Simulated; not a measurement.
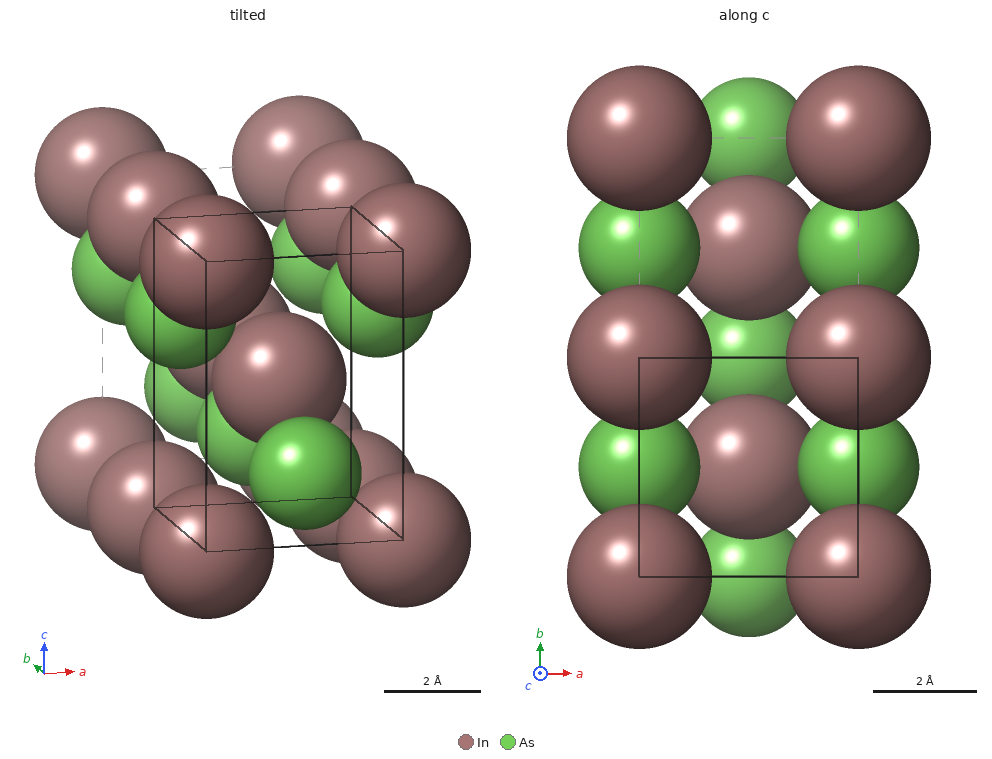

The figure gives a space-filling picture of the atoms, viewed slightly off an axis and along the c axis. 1×2×1 cells are drawn; the solid outline is the conventional unit cell.

What is this?

Chemical formula InAs. It takes space group I-4m2 (No. 119) on a body-centred tetragonal lattice. Atoms per cell: 4 (2 In, 2 As). Each In atom has four As in a tetrahedral arrangement at about 2.6 Å around it. Each As atom has four In in a tetrahedral arrangement at about 2.6 Å around it.

The structure was taken from a structure as deposited in the Crystallography Open Database. The cell was then strained or its atoms displaced on purpose. The atoms were relaxed in a fixed cell with DFT, PBE, plane-wave PAW, scalar-relativistic, frozen cores.

Time and hardware: the run behind this (2 atoms in its input) needed 79 s on one thread of Intel Xeon at 2.5 GHz (Skylake/Cascade Lake), with a peak memory of 0.56 GiB. The host was shared with other jobs. The program was a development build.
